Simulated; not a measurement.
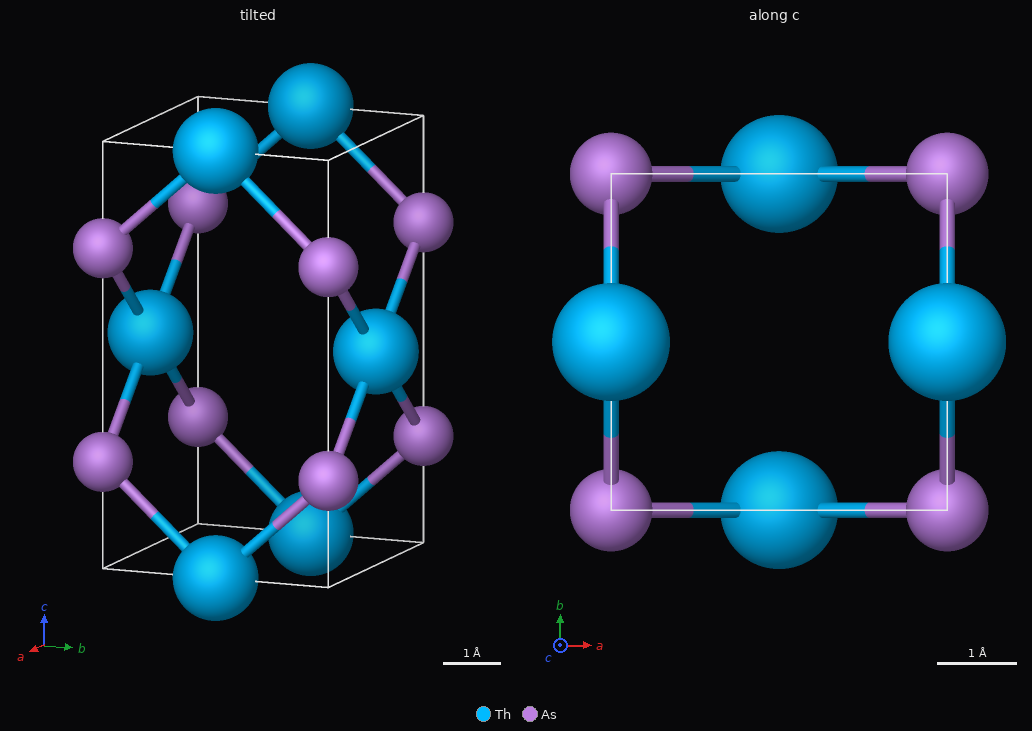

An orthographic ball-and-stick view of the structure, slightly off an axis and along the c axis. Lines trace the edges of the conventional unit cell.

ThAs, space group P4_2/mmc (No. 131), a = 4.310 Å, b = 4.310 Å, c = 7.677 Å, α = 90.00°, β = 90.00°, γ = 90.00°. Its origin is a structure type filled with these elements by a generator (whether the compound takes this form wasn't checked). Earlier steps of the study may have refined or changed the cell and positions. The program was used for an electronic-structure calculation on it.

This one geometry was computed with an electronic-structure code (DFT, plane waves, PAW) at five levels of theory: LDA, PBEsol, PBE with spin-orbit coupling, r2SCAN and PBE.

### Which level gives the highest pressure at this volume, and what does that say about its equilibrium volume?

Highest: PBE with spin-orbit coupling (-0.2 GPa), r2SCAN (0.1 GPa) and PBE (0.0 GPa), which points to the largest equilibrium volume. Lowest, with the smallest volume: LDA (-3.4 GPa). Levels within 0.5 GPa of each other can't be told apart.

### How does the band gap change with the level of theory?

All levels give a metal.

### Collect the results in a table.

| level | cutoff (eV) | k-mesh of the run's cell | gap (eV) | pressure (GPa) |
| --- | --- | --- | --- | --- |
| LDA | 420 | 8×8×6 | metal | -3.4 |
| PBEsol | 420 | 8×8×6 | metal | -2.3 |
| PBE with spin-orbit coupling | 420 | 8×8×6 | metal | -0.2 |
| r2SCAN | 500 | 8×8×6 | metal | 0.1 |
| PBE | 420 | 8×8×6 | metal | 0.0 |

Gaps are taken on the k-mesh, the band path or extra points of each run.

Wall-clock times with 4 atoms in the input: LDA single point, 4.3 s; PBEsol single point, 4.5 s; r2SCAN single point, 11 s; PBE single point, 27 s; PBE single point with spin-orbit coupling, 36 s. They ran on 2 threads of AMD EPYC 9R45 (Zen 5). Launch command: `dft run input.yaml --threads 2 --pin off --max-ram 3072MiB --backend cpu --events-out ev --progress --plain --runs-dir out`. The times give a sense of scale, and aren't a controlled comparison. The hosts were shared, and the program was a development build.
